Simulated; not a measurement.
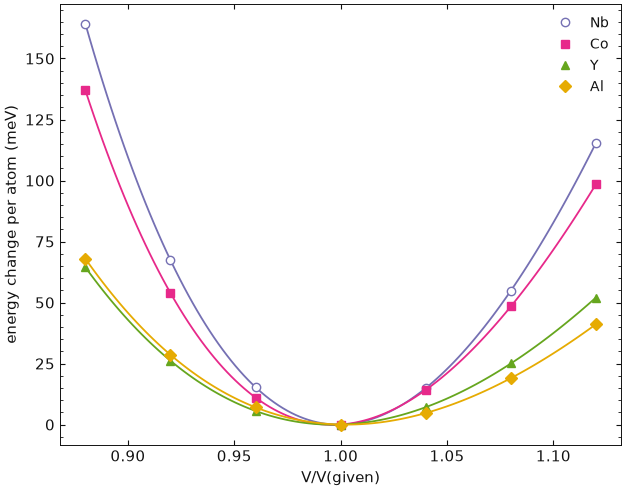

Figure. Energy change per atom against V/V(given), with one curve for each element, for Al, Co, Nb and Y (all in space group P6/mmm (No. 191)).

Settings that differ: Nb: k mesh 9×9×13; Co: k mesh 11×11×15; Y: k mesh 7×7×10; Al: k mesh 9×9×12; V(given) differs: Nb 18.50 Å³/atom, Co 10.57 Å³/atom, Y 32.55 Å³/atom, Al 17.20 Å³/atom.

The fitted equilibrium volumes, smallest first, are Co 10.53, Al 17.25, Nb 18.48, Y 32.43 Å³/atom. The fitted bulk moduli, smallest first, are Y 39, Al 67, Nb 164, Co 242 GPa.

Calculation: plane-wave DFT, scalar-relativistic PAW made under PBE with cores redone for the functional, no dispersion; the given relaxed cell is scaled uniformly, energy at zero smearing counts from the unscaled cell, pressure at the given Fermi-Dirac smearing is positive in compression. Level: PBE, no spin polarisation.

| setting | value |
| --- | --- |
| wave cutoff | 420 eV |
| smearing width | 0.1 eV |

Caveats: held non-magnetic: a magnetic state may lie lower (Co).

Input of one of the runs behind the figure:
```
crystal:
  lattice:
    - [5.416293035, 0.0, 0.0]
    - [-2.7081465175, 4.6906473627, 0.0]
    - [0.0, 0.0, 3.381970893]
  atoms:
    - { symbol: "Y", position: [0.0, 1.0, 0.0] }
    - { symbol: "Y", position: [0.3333333333, 0.6666666667, 0.5] }
    - { symbol: "Y", position: [0.6666666667, 0.3333333333, 0.5] }
hamiltonian:
  xc: pbe
  pseudopotentials:
    kind: paw
    paw:
      "Y": "pseudopotentials/Y.paw"
basis:
  ecutwfc: 420
  fft_grid_basis: typed
kpoints:
  mp_grid: { grid: [7, 7, 10], shift: [0, 0, 0] }
magnetization:
  spin_polarized: false
scf:
  occupations: { method: fermi_dirac, width: 0.1 }
  lower_state_search: "off"
output:
  stress: true
  write_density: true
  write_potential: true
  elf: true
  volumetric_format: npy
```

Launched with:
```bash
dft run input.yaml --threads 1 --pin off --max-ram 3584MiB --backend cpu --events-out ev --progress --plain --runs-dir out
```

Timing: 28 timed runs behind this (PBE equation of state; inputs of 3 atoms) took 2.3 to 13 s of wall time each (median 6.9 s), on one thread of Intel Xeon Platinum 8259CL (Skylake/Cascade Lake). The hosts were shared with other jobs. The program was a development build.
